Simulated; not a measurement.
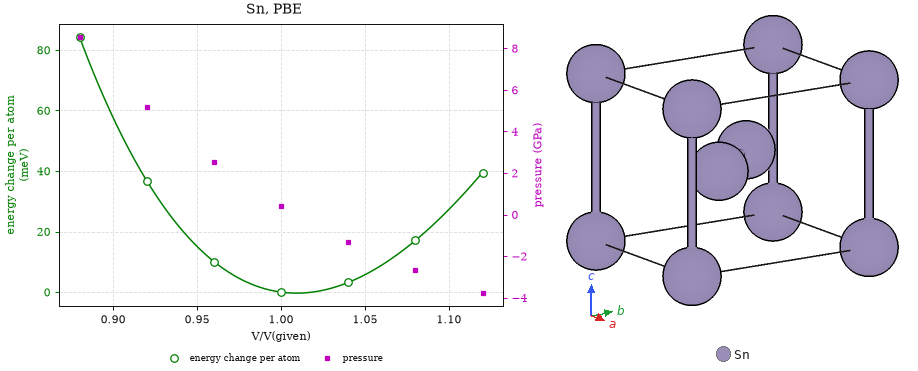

The plot gives the computed energy change per atom and pressure against V/V(given) for Sn, space group P6/mmm (No. 191). The conventional cell is drawn beside the plot.

Cell as given: a = 5.410 Å, b = 5.410 Å, c = 3.298 Å, α = 90.00°, β = 90.00°, γ = 120.00°; 3 atoms.

Method: plane-wave DFT, scalar-relativistic PAW made under PBE with cores redone for the functional, no dispersion; the given relaxed cell is scaled uniformly, energy at zero smearing counts from the unscaled cell, pressure at the given Fermi-Dirac smearing is positive in compression. Level: PBE, no spin polarisation.

- wave cutoff: 420 eV
- smearing width: 0.1 eV
- k mesh: 8×8×11

V(given) is 27.86 Å³/atom.

**How stiff is the solid, and where is its volume at rest?**

A third-order Birch–Murnaghan fit gives V0 = 28.12 Å³/atom, B0 = 45.7 GPa and B′ = 4.5.

**Read off the course of the pressure.**

It falls from 8.54 GPa at V/V(given) 0.88 to −3.78 GPa at 1.12, and changes sign near 1.01.

Run times: 7 timed runs behind this (PBE equation of state; inputs of 3 atoms) needed 11 to 14 s of wall time each (median 12 s), on one thread of Intel Xeon Platinum 8259CL (Skylake/Cascade Lake). The hosts were shared, so the times are rough. The program was a development build.
